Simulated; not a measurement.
System: SrZrN₂, space group R-3m, 4 atoms in the primitive cell, relaxed with r2SCAN; a = 3.373 Å, c = 17.750 Å (hexagonal axes). Starting point: PBE, built-in PAW set, no spin polarisation, no spin-orbit coupling, 4×4×4 k mesh, 420 eV cutoff, fixed occupations. Many-body step: G0W0 with empty bands 94, screening cutoff 80 eV and frequency treatment contour deformation.

In PBE the smallest gap over these k points is 0.26 eV, with direct gaps of 0.75 eV at F, 2.37 eV at Γ and 3.10 eV at L.

Question: What does G0W0 give?

Answer: Over the k points that were corrected, the smallest gap goes from 0.26 eV in PBE (Γ to F) to 0.47 eV in G0W0 (Γ to F), a change of +0.21 eV. Counted from the valence top, the lowest empty level moves by +0.21 eV at F, +0.32 eV at Γ and +0.41 eV at L; over the 8 points that were corrected the shifts run from +0.21 to +0.58 eV: a spread of 0.37 eV on a mean of 0.40 eV, so one scissor shift doesn't describe this level. Only two empty levels a point were corrected, so a higher one could drop under them. The top filled level also moves against the valence top, by −0.13 eV at L. Down to 1.7 eV under the top, the filled levels drop by about 0.09 eV more for each eV of depth, so the valence band is stretched by about 9 %.

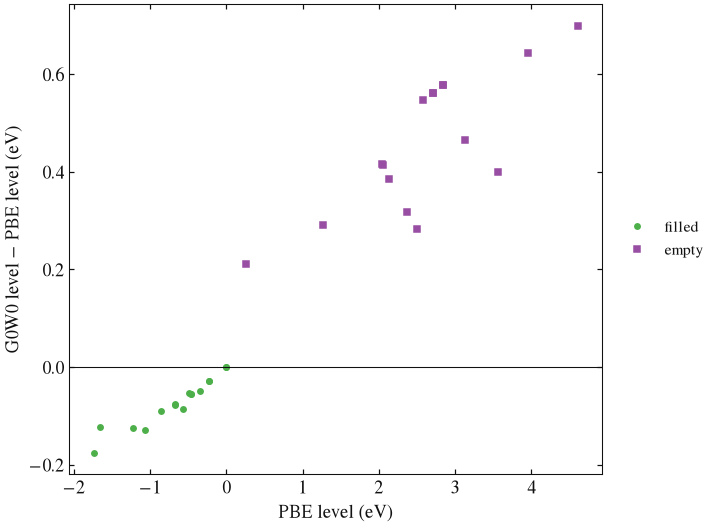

Change of each level from PBE to G0W0 against its PBE energy, both sets counted from their own valence top.

| k point | PBE direct gap (eV) | G0W0 direct gap (eV) |
| --- | --- | --- |
| F | 0.75 | 1.02 |
| Γ | 2.37 | 2.69 |
| L | 3.10 | 3.64 |

The k mesh is coarse (spacing up to 0.54 Å⁻¹), so the values aren't converged. The GW screening of so narrow a gap isn't settled on this k mesh. The cell was built by a generator and needn't be a form met in nature. Bands, cutoffs and mesh are finite, so these values aren't at the basis limit.

Timing: the run behind this (4 atoms in its input) took 37 s on 2 threads of Intel Xeon Platinum 8375C (Ice Lake), with a peak memory of 0.44 GiB. Command: `dft run input.yaml --threads 2 --pin off --max-ram 3686MiB --backend cpu --events-out ev --progress --plain --runs-dir out`. The host was shared with other jobs. The program was a development build.
